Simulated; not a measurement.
# Photoemission of C(111) with CHF2 on 25 % of the top atoms and H on the rest

What would XPS and angle-resolved spectra of C(111) with CHF2 on 25 % of the top atoms and H on the rest look like?

Calculated with an electronic-structure code; DFT, PBE, plane-wave PAW, scalar-relativistic; PAW set soft_1, in the first sound run; inputs show where later runs differ.

## 1. Starting point

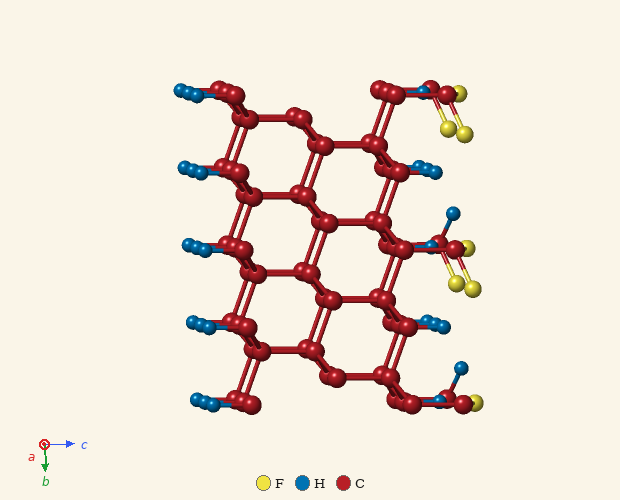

The starting structure, seen from the side, with the c axis across the page (fluorine yellow, hydrogen blue, carbon red). 1×2×1 cells are drawn. Some periodic images of atoms are drawn too.

The cell holds 35 atoms: 2 F, 8 H and 25 C. Cell: a = 5.044 Å, b = 5.044 Å, c = 21.668 Å, α = 90.0°, β = 90.0°, γ = 60.0°. It derives from C. How the cell was made: terminated face; group: CHF2; share of top atoms: 0.25; rest: H; oxygen in back bonds: 0; lower face: H. Regions: ad, 7 atoms (1 C, 2 F and 4 H); L1, 4 atoms (4 C); L2, 4 atoms (4 C); L3, 4 atoms (4 C); mid, 4 atoms (4 C); rest, 12 atoms (8 C and 4 H). Vacuum lies along c.

## 2. Relaxing the atoms

The cut or typed positions aren't at rest, and spectra shift with geometry, so the relaxation comes first. 12 atoms are held to stand for the bulk. A dipole correction cancels the field between unlike faces.

The input, input.yaml:

```yaml
crystal:
  lattice:
    - [5.044499777, 0.0, 0.0]
    - [2.5222498885, 4.3686649563, 0.0]
    - [0.0, 0.0, 21.6679089229]
  atoms:
    - { symbol: F, position: [5.7994e-05, 0.254204333, 0.676941599] }
    - { symbol: F, position: [0.745738392, 5.6556e-05, 0.676941599] }
    - { symbol: H, position: [0.205607609, 0.79434781, 0.672933829] }
    - { symbol: C, position: [0.0, 0.0, 0.655977878] }
    - { symbol: H, position: [0.5, 0.0, 0.635209838] }
    - { symbol: H, position: [0.0, 0.5, 0.635209838] }
    - { symbol: H, position: [0.5, 0.5, 0.635209838] }
    - { symbol: C, position: [0.0, 0.0, 0.588135614] }
    - { symbol: C, position: [0.5, 0.0, 0.588135614] }
    - { symbol: C, position: [0.0, 0.5, 0.588135614] }
    - { symbol: C, position: [0.5, 0.5, 0.588135614] }
    - { symbol: C, position: [0.833333333, 0.333333333, 0.564374572] }
    - { symbol: C, position: [0.333333333, 0.333333333, 0.564374572] }
    - { symbol: C, position: [0.833333333, 0.833333333, 0.564374572] }
    - { symbol: C, position: [0.333333333, 0.833333333, 0.564374572] }
    - { symbol: C, position: [0.833333333, 0.333333333, 0.493091445] }
    - { symbol: C, position: [0.333333333, 0.333333333, 0.493091445] }
    - { symbol: C, position: [0.833333333, 0.833333333, 0.493091445] }
    - { symbol: C, position: [0.333333333, 0.833333333, 0.493091445] }
    - { symbol: C, position: [0.166666667, 0.166666667, 0.469330402] }
    - { symbol: C, position: [0.666666667, 0.166666667, 0.469330402] }
    - { symbol: C, position: [0.166666667, 0.666666667, 0.469330402] }
    - { symbol: C, position: [0.666666667, 0.666666667, 0.469330402] }
    - { symbol: C, position: [0.166666667, 0.166666667, 0.398047275] }
    - { symbol: C, position: [0.666666667, 0.166666667, 0.398047275] }
    - { symbol: C, position: [0.166666667, 0.666666667, 0.398047275] }
    - { symbol: C, position: [0.666666667, 0.666666667, 0.398047275] }
    - { symbol: C, position: [0.0, 0.0, 0.374286233] }
    - { symbol: C, position: [0.5, 0.0, 0.374286233] }
    - { symbol: C, position: [0.0, 0.5, 0.374286233] }
    - { symbol: C, position: [0.5, 0.5, 0.374286233] }
    - { symbol: H, position: [0.0, 0.0, 0.323058401] }
    - { symbol: H, position: [0.5, 0.0, 0.323058401] }
    - { symbol: H, position: [0.0, 0.5, 0.323058401] }
    - { symbol: H, position: [0.5, 0.5, 0.323058401] }
kpoints:
  mp_grid: { grid: [6, 6, 1] }
scf:
  occupations: { method: fermi_dirac, width: 0.02 }
  n_extra_bands: 25
hamiltonian:
  xc: pbe
  pseudopotentials: { kind: paw, paw: { folder: soft_1 } }
output:
  forces: true
  write_potential: true
  volumetric_format: []
efield:
  axis: 3
  dipole_correction: true
relax:
  f_tol: 0.03
  max_steps: 70
  constraints: [{ sites: [23, 24, 25, 26, 27, 28, 29, 30, 31, 32, 33, 34] }]
```

Command:

```console
$ dft run input.yaml --threads 8 --pin off --max-ram 22528MiB --backend cpu --events-out ev --progress --plain --runs-dir out
```

Numbers of over 12 decimals in the logs are rounded to 6 here.

What it wrote:

```text
scf.n_extra_bands = 25 over 61 filled bands (N_el = 122.0): the run solves 86 bands
Engine: dft, aarch64-unknown-linux-gnu
Pseudopotentials: kind: paw
Pseudopotential: F, paw, valence charge 7, recommended cutoff 420 eV (normal), soft_1/F.paw
Pseudopotential: H, paw, valence charge 1, recommended cutoff 420 eV (normal), soft_1/H.paw
Pseudopotential: C, paw, valence charge 4, recommended cutoff 420 eV (normal), soft_1/C.paw
Functional definition: PBE
  parameter kappa = 0.804
  parameter beta = 0.066725
  exchange = pbe_x(kappa = kappa, mu = beta*pi^2/3)
  correlation = pbe_c(beta = beta)
Crystal: 35 atoms, lattice volume = 477.512 Å³
Basis set: ecut = 420 eV, 9415 PW (Γ), exchange–correlation on 72×72×300 points (8 copies of the dense FFT grid, shifted against one another)
Bands: 86, of which v1, the nominal top of the filled ones, is band 61 counted from 1 (60 counted from 0)
Symmetry: 1 space group operations
Space group: P1 (ITA 1), of the structure as read, at distance tolerance 7.8e-5 Å
k-points: 20 of 36 (time reversal used)
Non-local potential: F, projectors of the file, l = 0: 2, l = 1: 2, l = 2: 1
Non-local potential: H, projectors of the file, l = 0: 2, l = 1: 1
Non-local potential: C, projectors of the file, l = 0: 2, l = 1: 2, l = 2: 1
PAW form: soft (Blöchl's): semilocal exchange-correlation on the pseudo side does not see the compensation charge
PAW one-centre angular grid: F, 110 points (default); XC on 64 Gauss nodes
PAW one-centre angular grid: H, 110 points (default); XC on 64 Gauss nodes
PAW one-centre angular grid: C, 110 points (default); XC on 64 Gauss nodes
Initial density: superposition of atomic densities (neutral atoms: chi_scale 0, normalization atom)
Initial wavefunctions: pseudopotential atomic-orbital guess
Functional: x = pbe(κ = 0.804, μ = 0.219515), c = pbe(β = 0.066725)
SCF iter   1: F=—  HF=-8025.321105 eV  |F-HF|=—  |Δ(HF+E_count)|=         —  Δρ=9.37e-2  dr2=3.59e1  ethr=3.10e-3  p=-0.000 e·Å  D=-3.10e-8 V/Å  ΔV_dip=0.00 eV  dr2_dipole=5.74e-3  V_vac-E_F(+/−)=7.10/7.10 eV  ⟨swp⟩=9.2  Hψ=10781  notcnv=0  defer=184
efield: sawtooth ramp at fractional position 0.9500 (placed from the atoms, in the widest stretch of the axis that holds none; the zero of the levels goes with the place), width 0.1000; the density the first Hamiltonian is built on has a dipole p = -0.000 e·Å; the dipole correction subtracts the counter field D = -3.10e-8 V/Å, which shifts the + side's vacuum level by +0.00 eV against the − side's; the planar-averaged density in the ramp window peaks in size at 2.2e-6 e/Å³
preconditioner: auto → Resta (q_TF=auto, 2.173 Å⁻¹)  ε∞=2.2  [insulator: Δε(μ)=6.071 eV  Ē_g=16.918 eV  σ=0.020 eV  W_gap=1.00  n_scr=80 (ndim 8)  ℏωp=18.8 eV  f_vac=0.539  D(μ)=0.00/eV (n_scr^D=0)  ε∞_Penn≈2.2  vacuum switching on, ρ_ref=2.1e-2 e/Å³]
SCF iter   2: F=—  HF=-8014.663721 eV  |F-HF|=—  |Δ(HF+E_count)|=    1.07e1  Δρ=4.44e-2  dr2=6.73e0  ethr=3.10e-3  p=-0.084 e·Å  D=-3.17e-2 V/Å  ΔV_dip=0.69 eV  dr2_dipole=8.31e-3  V_vac-E_F(+/−)=4.26/3.57 eV  ⟨swp⟩=6.0  Hψ=3741  notcnv=0  defer=378
SCF iter   3: F=—  HF=-8012.696159 eV  |F-HF|=—  |Δ(HF+E_count)|=    1.97e0  Δρ=8.38e-3  dr2=2.46e-1  ethr=3.10e-3  p=0.008 e·Å  D=2.97e-3 V/Å  ΔV_dip=-0.06 eV  dr2_dipole=1.35e-2  V_vac-E_F(+/−)=2.38/2.44 eV  ⟨swp⟩=11.7  Hψ=6054  notcnv=0  defer=382
SCF iter   4: F=—  HF=-8012.676672 eV  |F-HF|=—  |Δ(HF+E_count)|=   1.95e-2  Δρ=3.21e-3  dr2=2.84e-2  ethr=2.02e-4  p=-0.068 e·Å  D=-2.58e-2 V/Å  ΔV_dip=0.56 eV  dr2_dipole=2.98e-3  V_vac-E_F(+/−)=2.71/2.15 eV  ⟨swp⟩=9.2  Hψ=4101  notcnv=0  defer=393
SCF iter   5: F=—  HF=-8012.677782 eV  |F-HF|=—  |Δ(HF+E_count)|=   1.11e-3  Δρ=8.94e-4  dr2=2.82e-3  ethr=2.33e-5  p=-0.038 e·Å  D=-1.45e-2 V/Å  ΔV_dip=0.31 eV  dr2_dipole=2.95e-4  V_vac-E_F(+/−)=2.56/2.24 eV  ⟨swp⟩=7.4  Hψ=3465  notcnv=0  defer=393
SCF iter   6: F=—  HF=-8012.678821 eV  |F-HF|=—  |Δ(HF+E_count)|=   1.04e-3  Δρ=2.50e-4  dr2=2.23e-4  ethr=2.32e-6  p=-0.047 e·Å  D=-1.80e-2 V/Å  ΔV_dip=0.39 eV  dr2_dipole=2.30e-5  V_vac-E_F(+/−)=2.63/2.24 eV  ⟨swp⟩=5.3  Hψ=3032  notcnv=0  defer=376
SCF iter   7: F=—  HF=-8012.679042 eV  |F-HF|=—  |Δ(HF+E_count)|=   2.21e-4  Δρ=8.66e-5  dr2=2.69e-5  ethr=1.83e-7  p=-0.045 e·Å  D=-1.69e-2 V/Å  ΔV_dip=0.37 eV  dr2_dipole=2.91e-6  V_vac-E_F(+/−)=2.61/2.24 eV  ⟨swp⟩=2.6  Hψ=2937  notcnv=0  defer=370
SCF iter   8: F=-8012.679059 eV  HF=-8012.679060 eV  |F-HF|=7.05e-7  |Δ(HF+E_count)|=   1.82e-5  Δρ=2.89e-5  dr2=3.34e-6  ethr=1.84e-8  p=-0.046 e·Å  D=-1.73e-2 V/Å  ΔV_dip=0.37 eV  dr2_dipole=3.58e-7  V_vac-E_F(+/−)=2.61/2.24 eV  ⟨swp⟩=12.0  Hψ=16556  notcnv=0
SCF 1 converged in 8 iterations: F = -8012.679059 eV  dr2 = 3.34e-6
  greatest PAW one-centre occupation: 0.934 electrons in one spin orbital (limit 2), on the F atom at site 0 (counted from 0), in its partial waves of l = 0
relax step   1: F+E_penalty+E_count = -8012.67905908 eV  Δ(F+E_penalty+E_count) = +0.000e0 eV  max|allowed force component| = 4.295e0 eV/Å  Δτ_max = 0.0000 Å  (8 SCF iters, dr2 threshold 2.25e-5 eV, accepted)
Initial density: handed on by an earlier stage of this run
Initial wavefunctions: those handed on with the density
iter 1 solved again at ethr=2.67e-4 eV; its pass at ethr=3.10e-3 eV (dr2=3.26e-1 eV) is discarded
SCF iter   1: F=—  HF=-8014.079452 eV  |F-HF|=—  |Δ(HF+E_count)|=         —  Δρ=1.51e-2  dr2=3.19e-1  ethr=2.67e-4  p=-0.046 e·Å  D=-1.73e-2 V/Å  ΔV_dip=0.37 eV  dr2_dipole=2.76e-3  V_vac-E_F(+/−)=2.63/2.25 eV  ⟨swp⟩=4.0  Hψ=7996  notcnv=0  defer=376
efield: sawtooth ramp at fractional position 0.9500 (handed on by an earlier solve), width 0.1000; the density the first Hamiltonian is built on has a dipole p = -0.046 e·Å; the dipole correction subtracts the counter field D = -1.73e-2 V/Å, which shifts the + side's vacuum level by +0.37 eV against the − side's; the planar-averaged density in the ramp window peaks in size at 3.6e-6 e/Å³
preconditioner: auto → Resta (q_TF=auto, 2.173 Å⁻¹)  ε∞=2.4  [insulator: Δε(μ)=2.920 eV  Ē_g=16.073 eV  σ=0.020 eV  W_gap=1.00  n_scr=80 (ndim 8)  ℏωp=18.8 eV  f_vac=0.556  D(μ)=0.00/eV (n_scr^D=0)  ε∞_Penn≈2.4  vacuum switching on, ρ_ref=1.9e-2 e/Å³]
SCF iter   2: F=—  HF=-8014.052579 eV  |F-HF|=—  |Δ(HF+E_count)|=   2.69e-2  Δρ=7.45e-3  dr2=5.60e-2  ethr=2.62e-4  p=-0.077 e·Å  D=-2.92e-2 V/Å  ΔV_dip=0.63 eV  dr2_dipole=1.34e-3  V_vac-E_F(+/−)=2.89/2.26 eV  ⟨swp⟩=5.8  Hψ=2593  notcnv=0  defer=377
[...]
SCF iter   5: F=—  HF=-8014.478419 eV  |F-HF|=—  |Δ(HF+E_count)|=   2.28e-7  Δρ=5.57e-6  dr2=1.07e-7  ethr=1.10e-9  p=-0.154 e·Å  D=-5.82e-2 V/Å  ΔV_dip=1.26 eV  dr2_dipole=4.63e-9  V_vac-E_F(+/−)=3.51/2.25 eV  ⟨swp⟩=2.3  Hψ=2545  notcnv=0  defer=406
SCF iter   6: F=-8014.478419 eV  HF=-8014.478419 eV  |F-HF|=7.79e-10  |Δ(HF+E_count)|=   5.14e-9  Δρ=1.33e-6  dr2=6.27e-9  ethr=8.20e-11  p=-0.153 e·Å  D=-5.82e-2 V/Å  ΔV_dip=1.26 eV  dr2_dipole=6.04e-10  V_vac-E_F(+/−)=3.51/2.25 eV  ⟨swp⟩=10.0  Hψ=12066  notcnv=0
SCF 15 converged in 6 iterations: F = -8014.478419 eV  dr2 = 6.27e-9
relax step  15: F+E_penalty+E_count = -8014.47841863 eV  Δ(F+E_penalty+E_count) = -4.975e-4 eV  max|allowed force component| = 8.545e-3 eV/Å  Δτ_max = 0.0106 Å  (6 SCF iters, accepted)
NSCF: frozen V_eff on 20 k-points
the band table was solved once a step of the walk had ended and its energy, with any forces and stress, was formed, with the checks that follow a solve (12918 applications of the Hamiltonian). They found nothing against the state; the energy, forces and stress were not computed again (output.eigenvalues in the input reference)
WARN: The output density's exchange-correlation potential varies sharply where the density is thin. Do not read a vacuum level from v_tot or v_xc, or from such a field of the output density. On a cell that repeats whose density bears no net charge and no dipole along the vacuum's axis use v_es (v_loc + v_h of the components); under efield.dipole_correction with no amplitude use v_es + v_field, which holds any externa [...]
SCF converged after 6 iterations
Free energy (F): -8014.478419 eV
Harris-Foulkes:  -8014.478419 eV  (|F-HF|=7.79e-10)
Internal energy: -8014.478419 eV  (E = F + TS)
E sigma→0 (E₀):  -8014.478419 eV
Fermi energy:    2.932932 eV
Dipole field:    D = -0.058181 V/Å  (p = -0.153534 e·Å, saw-weighted, corrected)
Work function:   Φ+ = 3.5135 eV   Φ− = 2.2527 eV
Levels:          The Fermi level and band energies are counted from a zero that moves with the ramp; work functions are not
--- Per-component energies (eV) ---
  E_band       = -897.102209
  E_kinetic    = 2746.490524
  E_local      = -87853.491010  (includes V_loc(G=0)·N_el)
  E_nonlocal   = 753.113963
  E_hartree    = 42778.963294
  E_xc         = -1415.525516
  E_vxc        = -1758.836089  (∫ρ·V_xc dr)
  E_paw        = -2913.862958  (= ΣΔE_a)
  E_vpaw       = -344.135093  (= ΣTr[D̂ρ^β])
  E_aug_tail   = -0.006752  (compensation charges beyond the density's cutoff)
  E_efield     = 0.004466  (sawtooth field / dipole correction)
  E_vefield    = 1.832883  (∫n·V_field dr)
  E_ewald      = 37889.835571
  E_smearing   = -0.000000  (= −TS)
  E_closure    = -0.000000  (closes the sum)
  Σ components = -8014.478419   (vs F -8014.478419, Δ=0.00e0)
--- Forces (eV/Å), atoms counted from 1 ---
  atom   1  F      0.00528477    -0.00407761    -0.00812935
  atom   2  F     -0.00427334    -0.00397031    -0.00854475
  atom   3  H     -0.00033179    -0.00678988    -0.00267922
  atom   4  C     -0.00034301     0.00350857    -0.00076164
  atom   5  H     -0.00015749     0.00069106     0.00149450
  atom   6  H      0.00164033     0.00559104     0.00561516
  atom   7  H     -0.00174485     0.00570225     0.00581677
  atom   8  C     -0.00012073     0.00118230     0.00826063
  atom   9  C     -0.00021040     0.00003491     0.00327681
  atom  10  C     -0.00166613    -0.00038205    -0.00117942
  atom  11  C      0.00059022    -0.00116606    -0.00120687
  atom  12  C      0.00050482    -0.00003179    -0.00381816
  atom  13  C     -0.00042976    -0.00140140    -0.00040077
  atom  14  C      0.00067885    -0.00148519     0.00109101
  atom  15  C     -0.00067332     0.00129527     0.00061675
  atom  16  C      0.00015804    -0.00222153     0.00064277
  atom  17  C      0.00016925     0.00199489     0.00025186
  atom  18  C      0.00148026     0.00123836     0.00189567
  atom  19  C     -0.00149377     0.00122159    -0.00019282
  atom  20  C      0.00007624     0.00048491    -0.00194324
  atom  21  C      0.00039445     0.00110091    -0.00224205
  atom  22  C      0.00098008    -0.00103333     0.00107691
  atom  23  C     -0.00063179    -0.00071796    -0.00000229
  atom  24  C     -0.03600399    -0.00694270    -0.92341319
  atom  25  C      0.03609337    -0.00655041    -0.92381132
  atom  26  C      0.00007136     0.02246150    -0.97958442
  atom  27  C     -0.00001148    -0.00904486    -0.72865587
  atom  28  C      0.00000821     0.00014992     0.73909922
  atom  29  C     -0.00001462     0.00150314     0.80649069
  atom  30  C      0.00207797    -0.00110482     0.78868717
  atom  31  C     -0.00208167    -0.00110258     0.78866234
  atom  32  H      0.00000007     0.00055145     0.10630431
  atom  33  H      0.00000712    -0.00418783     0.10960759
  atom  34  H     -0.00487092     0.00171921     0.10889572
  atom  35  H      0.00487543     0.00175039     0.10889084
  max |Σ_I F_I| component: 1.11e-4 eV/Å
--- Band table (eV; the first three rows and the last of 20) ---
  k-point 0: bands = [... 57 lower, 0.4013, 0.4041, 1.4623, 1.4635, 4.3892, 5.4064, 5.9821, 6.5367, ... 21 higher]
  k-point 1: bands = [... 57 lower, 0.0925, 0.2357, 0.7516, 1.2039, 4.5520, 5.5764, 6.1642, 6.5780, ... 21 higher]
  k-point 2: bands = [... 57 lower, -0.8783, -0.6478, 0.0504, 0.5484, 5.0308, 6.0224, 6.5665, 6.6855, ... 21 higher]
  k-point 19: bands = [... 57 lower, -0.3964, -0.3361, -0.2399, -0.1979, 5.7659, 5.7850, 6.1249, 6.7026, ... 21 higher]
--- Relaxed structure (15 steps of the walk, 15 accepted, 0 SCFs on fresh bases) ---
  F+E_penalty+E_count = -8014.47841863 eV   max|allowed force component| = 8.545e-3 eV/Å
  atoms:
    - { symbol: F, position: [0.159772, 0.108354, 0.693706] }
    - { symbol: F, position: [0.731969, 0.107906, 0.693714] }
    - { symbol: H, position: [0.132322, 0.735811, 0.678649] }
    - { symbol: C, position: [0.012382, -0.024699, 0.663994] }
    - { symbol: H, position: [0.502181, -0.00436091, 0.636178] }
    - { symbol: H, position: [-0.00287108, 0.498841, 0.637337] }
    - { symbol: H, position: [0.504107, 0.498767, 0.637339] }
    - { symbol: C, position: [-0.000803898, 0.00162409, 0.590677] }
    - { symbol: C, position: [0.500605, -0.00120325, 0.586192] }
    - { symbol: C, position: [-0.000342347, 0.500539, 0.586841] }
    - { symbol: C, position: [0.499843, 0.500518, 0.586843] }
    - { symbol: C, position: [0.833296, 0.333432, 0.565224] }
    - { symbol: C, position: [0.333467, 0.333084, 0.564218] }
    - { symbol: C, position: [0.833590, 0.833534, 0.564806] }
    - { symbol: C, position: [0.332901, 0.833509, 0.564808] }
    - { symbol: C, position: [0.834203, 0.331600, 0.493365] }
    - { symbol: C, position: [0.333217, 0.333566, 0.492895] }
    - { symbol: C, position: [0.834758, 0.834076, 0.493210] }
    - { symbol: C, position: [0.331173, 0.834067, 0.493213] }
    - { symbol: C, position: [0.166532, 0.166617, 0.469320] }
    - { symbol: C, position: [0.666849, 0.166619, 0.469319] }
    - { symbol: C, position: [0.166629, 0.666736, 0.469173] }
    - { symbol: C, position: [0.666681, 0.666644, 0.469852] }
    - { symbol: C, position: [0.166667, 0.166666667, 0.398047] }
    - { symbol: C, position: [0.666667, 0.166666667, 0.398047] }
    - { symbol: C, position: [0.166667, 0.666666667, 0.398047] }
    - { symbol: C, position: [0.666667, 0.666666667, 0.398047] }
    - { symbol: C, position: [0.0, 0.0, 0.374286] }
    - { symbol: C, position: [0.5, 0.0, 0.374286] }
    - { symbol: C, position: [0.0, 0.5, 0.374286] }
    - { symbol: C, position: [0.5, 0.5, 0.374286] }
    - { symbol: H, position: [0.0, 0.0, 0.323058] }
    - { symbol: H, position: [0.5, 0.0, 0.323058] }
    - { symbol: H, position: [0.0, 0.5, 0.323058] }
    - { symbol: H, position: [0.5, 0.5, 0.323058] }
```

Elapsed: 3.2 min, on 8 threads of Arm Neoverse V1, shared host; peak memory 2 GiB; 24 min of CPU time.

[end of part 1 of 4]

[Logs are printed without paths, hosts, clocks, repeated set-up lines and the standing remarks that a program may print on its own settings, such as how far it seeks lower states.]

[Hosts, paths, dates, database ids (printed as entryN), source tags and the programs' standing remarks are cut or masked in the printed files.]

[Maps of the electrostatic potential energy from the program leave out the sawtooth potential of an applied field or a dipole correction, so their vacuum need not be flat; work functions include it.]
